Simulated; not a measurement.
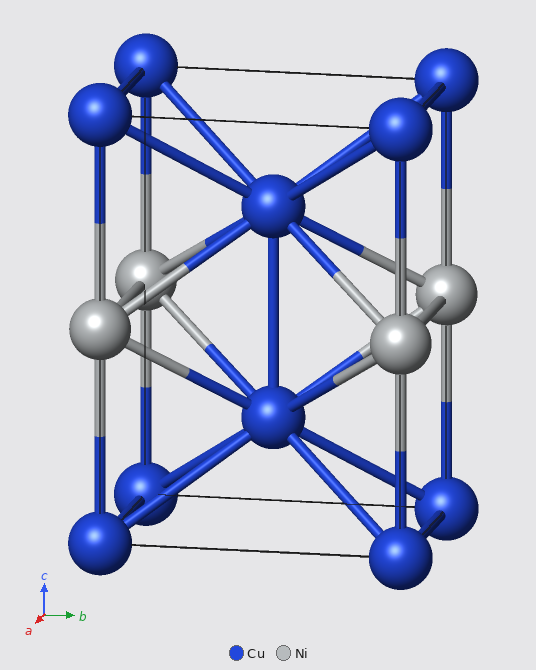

The figure gives a ball-and-stick picture of the atoms, viewed slightly off an axis. The conventional unit cell is drawn as a box. Cell: a = 2.55 Å, b = 3.57 Å, c = 5.11 Å, α = 90.00°, β = 90.00°, γ = 90.00°.

Starting structure: a structure type filled with these elements by a generator (whether the compound takes this form wasn't checked). Earlier steps of the study may have refined or changed the cell and positions. A calculation with the program used it as input.

Q: Notes on the structure:

A: The stoichiometry is Cu3Ni. The atoms follow space group Pmmm (No. 47); the Bravais lattice is primitive orthorhombic. Atoms per cell: 4 (3 Cu, 1 Ni). The Ni atoms are each bonded to ten Cu and two Ni in a cuboctahedral arrangement (about 2.5 Å to Cu, 2.6 Å to Ni). Cu takes two kinds of site: 2t with eight Cu and four Ni in a cuboctahedral arrangement (about 2.5 to 2.6 Å to Cu, 2.5 Å to Ni); 1a with ten Cu and two Ni in a cuboctahedral arrangement (about 2.5 Å to Cu, 2.6 Å to Ni). The bonds build a three-dimensional framework.

Setup: DFT PBE, scalar-relativistic, plane waves, PAW; E_cut = 420 eV, an 18×14×10 mesh of k-points, Gaussian smearing of 0.1 eV, no spin polarisation (a spin-restricted run, not always the ground state).

Q: Is it a metal or an insulator at this level of theory?

A: No gap: in this calculation bands cross the Fermi level.

Q: What charge does Bader's analysis assign to each element?

A: Cu +0.02 e; Ni -0.06 e.

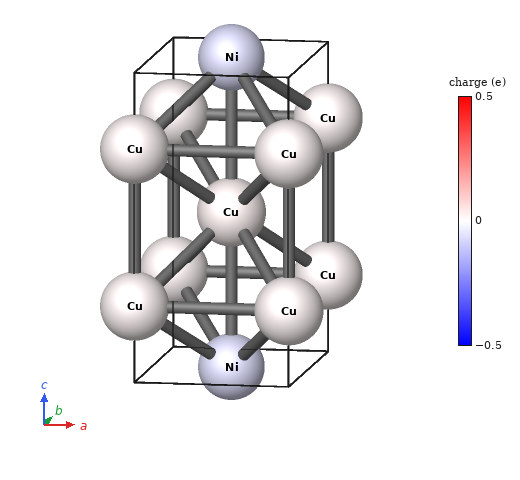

The atoms coloured by those charges. The run's cell of 4 atoms is drawn, so axes and origin can differ from the first picture.

Q: Is the structure relaxed at this level of theory?

A: Yes. All forces vanish to within 0.01 eV/Å. The pressure is 0.0 GPa, close to zero.

Cost: the PBE single point behind this (4 atoms in its input) took 5.7 min of wall time on one thread of Intel Xeon at 2.5 GHz (Skylake/Cascade Lake), with a peak memory of 1.3 GiB. Launch command: `dft run input.yaml --threads 1 --pin off --max-ram 2560MiB --backend cpu --events-out ev --progress --plain --runs-dir out`. The host was shared, so the time is rough. The program was a development build.
